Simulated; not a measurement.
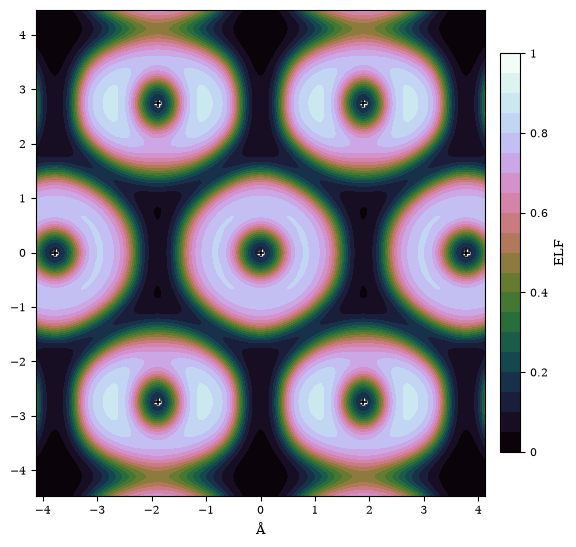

The electron localisation function on a plane through atoms (crosses mark nuclei in the plane).

Theory: DFT, BLYP, plane waves (420 eV) with PAW, scalar-relativistic.

Candidates:
A. Se, a = 4.75 Å, b = 4.75 Å, c = 3.78 Å, α = 90.00°, β = 90.00°, γ = 120.00°. Space group P6/mmm; set up as Se, omega (AlB2-type); a generated structure, not necessarily the stable one; a base cell at its own volume.
B. Co, a = 3.41 Å, b = 3.41 Å, c = 3.41 Å, α = 90.00°, β = 90.00°, γ = 90.00°. Space group Fm-3m; set up as Co, fcc; a generated structure, not necessarily the stable one; changed on purpose from its base cell (volume × 0.92); computed pressure about 36 GPa in this cell; spin-polarised.

### Which system is this?

Candidate A: Se on the (110) plane of the conventional cell, which holds Se.

Run times: of two timed runs behind this (BLYP equation of state; inputs of 2 to 3 atoms), the shorter needed 4.5 s of wall time and the longer 12 s, on 2 threads (processor not recorded). The program was a development build.
